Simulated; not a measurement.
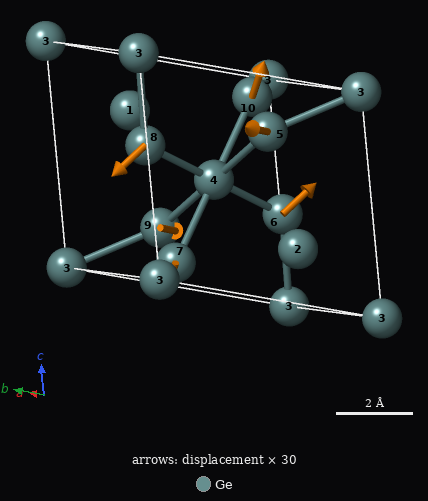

A relaxation of a crystal of Ge (a generated structure, set up in R-3c). The starting structure is drawn; orange arrows show the displacements (the part carried along by the change of the cell is left out), 30 times their true length.

A ball-and-stick model of the cell of the calculation, seen from a free direction.

Method: DFT PBE, scalar-relativistic, plane waves, PAW. Set-up: plane-wave cutoff 420 eV; k-point mesh 6 × 6 × 6; occupations gaussian; smearing width 0.1 eV; no spin polarisation; cell and atoms relaxed; force threshold 0.01 eV/Å; at most 80 steps.

> What happened in the run?

The largest moves relative to the cell, 0.043 Å, are those of Ge5, Ge6, Ge7, Ge8, Ge9 and Ge10. Ge8 goes along [0 1 −1]. The volume changes by −3.6 %, with a = b = c 6.080 → 5.892 Å (−3.1 %), α 77.0° → 84.8°, β 77.0° → 84.8°, γ 77.0° → 84.8°. Some distances before and after: Ge1–Ge3 3.171 → 2.774 Å, Ge1–Ge5 2.621 → 2.709 Å, Ge3–Ge10 2.691 → 2.777 Å. Among the angles between lasting bonds that change: Ge5–Ge4–Ge6 105.6° → 109.5°, Ge5–Ge4–Ge8 74.4° → 70.5°, Ge3–Ge9–Ge4 128.8° → 125.9°. The space group stays R-3c (No. 167). The energy falls by 11.4 meV per atom in 6 accepted moves (8 points after the start). Largest force component: 0.0014 eV/Å at the start, 0.0012 eV/Å at the end. The pressure goes from −0.03 to 0.01 GPa. The line search rejected the trial step at point 4 of the run, counted from 0. At 1 point the geometry stayed and the basis and grid were re-selected for the new cell (energy shift of less than 0.05 meV per atom at most each time). Cost: 11 min on 1 thread of Intel(R) Xeon(R) Processor @ 2.50GHz (Skylake/Cascade Lake) (shared host), peak memory 0.73 GiB.
